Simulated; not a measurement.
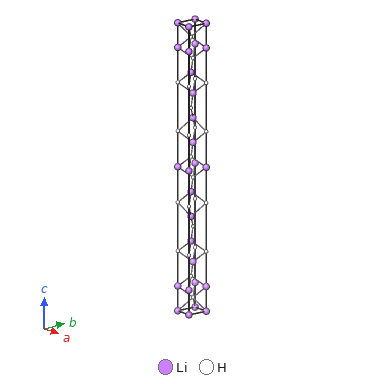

System: LiH, space group R-3m (No. 166) (cell built by us, not taken from a database). The picture shows the conventional cell.

Starting cell:
```xyz
8
Lattice="1.4033 0.8102 9.5235 -1.4033 0.8102 9.5235 0.0000 -1.6204 9.5235" Properties=species:S:1:pos:R:3 pbc="T T T"
Li    0.0000    0.0000    0.0000
Li    0.0000    0.0000   14.2853
Li    0.0000    0.0000   26.1204
Li    0.0000    0.0000    2.4501
H     0.0000    0.0000   22.6520
H     0.0000    0.0000    5.9185
H     0.0000    0.0000   17.8230
H     0.0000    0.0000   10.7475
```

Method: infrared-active and silent optical phonons at the zone centre of an insulator with atoms at rest in the given cell, intensity summed over the level, zero macroscopic field, imaginary frequencies are negative; PAW. Level: PBE, no spin polarisation.

- wave cutoff: 420 eV
- k mesh: 12×12×12
- occupations: fixed
- pressure: 0 GPa

What does the calculation give for the infrared spectrum of the zone-centre phonons?

The strongest infrared line is at 586.7 cm⁻¹, followed by 600.0 (57 % of it) and 680.7 (11 % of it).

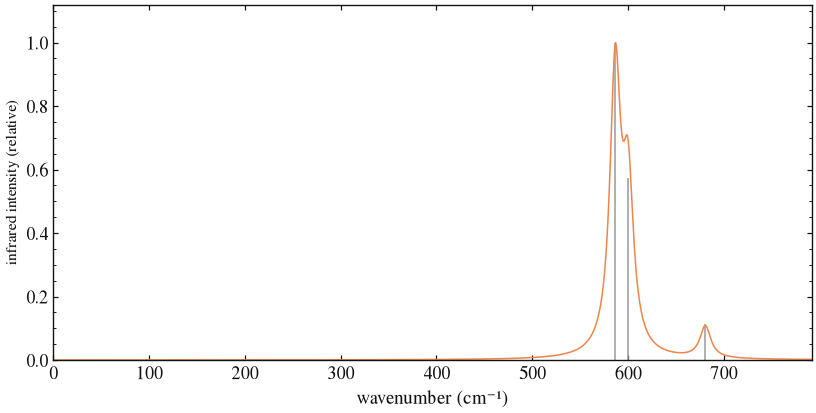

Lines are broadened by Lorentzians of 14 cm⁻¹ full width; the spectrum is scaled to its strongest line. These are zero-field (TO) frequencies; inactive modes don't show.

Cost: the PBE phonon run behind this took 9.5 min of wall time on 4 threads of Arm Neoverse V2, with a peak memory of 2.2 GiB. Launch command: `dft run input.yaml --threads 4 --pin off --max-ram 8192MiB --backend cpu --events-out ev --progress --plain --runs-dir out`. The host was shared, and the program was a development build.
